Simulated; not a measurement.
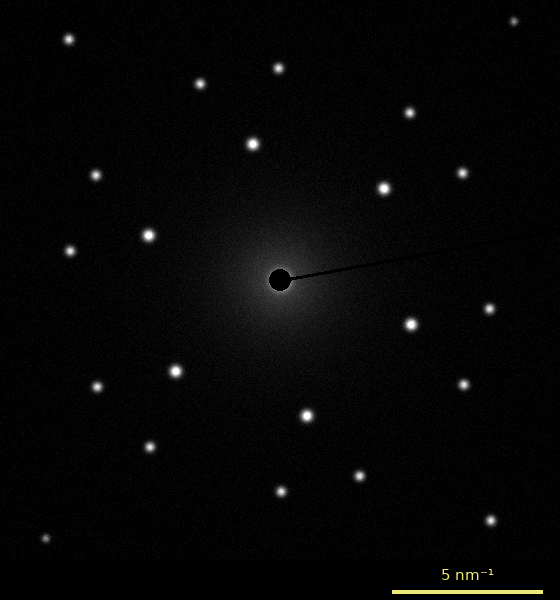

The pattern is a kinematic simulation for 200 kV electrons (no multiple scattering; isotropic B = 1 Å²).

It belongs to Nb, space group Pm-3n (No. 223), a = 5.29 Å. Structure: the geometry relaxed with the program, DFT, r2SCAN, plane waves (500 eV) with PAW, scalar-relativistic; the starting structure was generated, so it need not be a known form of this composition.

```cif
data_structure
_symmetry_space_group_name_H-M 'Pm-3n'
_symmetry_Int_Tables_number 223
_cell_length_a 5.2918
_cell_length_b 5.2918
_cell_length_c 5.2918
_cell_angle_alpha 90.000
_cell_angle_beta 90.000
_cell_angle_gamma 90.000
_cell_volume 148.19
loop_
_atom_site_label
_atom_site_type_symbol
_atom_site_symmetry_multiplicity
_atom_site_Wyckoff_symbol
_atom_site_fract_x
_atom_site_fract_y
_atom_site_fract_z
_atom_site_occupancy
Nb1 Nb 2 a 0.00000 0.00000 0.00000 1
Nb2 Nb 6 c 0.25000 0.00000 0.50000 1
```

Determine the zone axis from the geometry of the pattern.

Answer. The spots form a hexagonal net with both shortest vectors at d = 3.74 Å, 60.0° apart. They index as -1 1 0 (itself too weak to see) and -1 0 1 (itself too weak to see), so the zone axis is [111] (or an equivalent direction of <111>).

List the strongest reflections.

Answer. Strongest reflections with d > 1.15 Å, one of each family (|F|² from tabulated Gaussian fits of the electron scattering factors, times a small damping for the curvature of the Ewald sphere):

| hkl | d (Å) | I (strongest = 100) |
| --- | --- | --- |
| 2 -1 -1 | 2.160 | 100 |
| 3 -1 -2 | 1.414 | 36 |

Run time: the r2SCAN relaxation behind this (8 atoms in its input) took 76 s on 2 threads (processor not recorded). The program was a development build.
